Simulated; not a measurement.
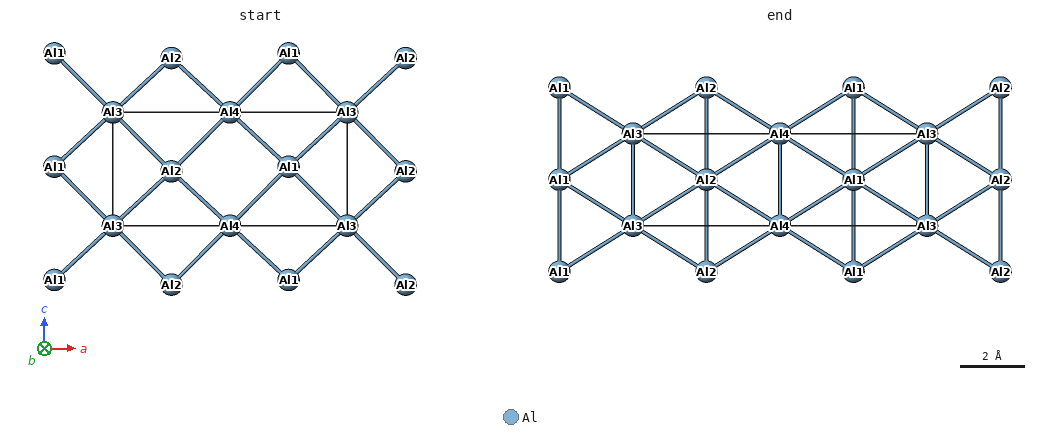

The structure of crystalline Al (a generated structure, set up in Pmma) (coarse preliminary run) before (left) and after (right) a relaxation, at one scale.

A ball-and-stick model of the cell of the calculation, seen along the b axis.

Theory: DFT PBE, scalar-relativistic, plane waves, PAW.

The input:
```yaml
crystal:
  lattice:
    - [7.36972526, 0.0, 0.0]
    - [0.0, 2.52125243, 0.0]
    - [0.0, 0.0, 3.56459348]
  atoms:
    - { symbol: Al, position: [0.75, 0.5, 0.52062309] }
    - { symbol: Al, position: [0.25, 0.5, 0.47937691] }
    - { symbol: Al, position: [0.0, 0.5, 0.0] }
    - { symbol: Al, position: [0.5, 0.5, 0.0] }
basis:
  ecutwfc: 420
kpoints:
  mp_grid: { grid: [4, 6, 6] }
hamiltonian:
  xc: pbe
scf:
  occupations: { method: gaussian, width: 0.1 }
  lower_state_search: "off"
output:
  forces: true
  stress: true
  eigenvalues: true
relax:
  adjacent_minimum: "off"
  f_tol: 0.04
  max_steps: 70
  cell: { stress_tol: 0.4 }
```

Run as
```bash
dft run input.yaml --threads 1 --pin off --max-ram 2560MiB --backend cpu --events-out ev --progress --plain --runs-dir out
```

Question: Describe what moved and what it gained.

Answer: The largest moves relative to the cell, 0.061 Å, are those of Al1 and Al2. Al1 goes along −c. The volume changes by +13.5 %, with a 7.370 → 9.255 Å (+25.6 %), b 2.521 → 2.805 Å (+11.3 %), c 3.565 → 2.897 Å (−18.7 %). Among the contacts that change: Al1–Al1 3.565 → 2.897 Å, Al1–Al1 (another image) 2.521 → 2.805 Å, Al1–Al3 2.513 → 2.731 Å, Al1–Al3 (another image) 2.615 → 2.729 Å. Bond angles that change, for instance: Al3–Al1–Al4 89.6° → 116.0°, Al3–Al1–Al3 88.1° → 64.1°, Al1–Al4–Al2 91.9° → 115.9°. The space group (tolerance 0.01 Å) goes from Pmma (No. 51) to Cmmm (No. 65). The energy falls by 353 meV per atom in 9 accepted moves (11 points after the start). The largest force component goes from 0.5 to 0.0027 eV/Å. Pressure: 17.42 GPa at the start and 0.17 GPa at the end. The SCF was repeated twice at an unchanged geometry on a basis and grid sized afresh for the cell, which shifted the energy by 12.8 meV per atom at most. The run took 29 s on 1 thread of Arm Neoverse V1, on a shared host, peak memory 0.33 GiB.

Limits of the set-up: the k-point mesh may be coarse for a cell with partly filled bands.
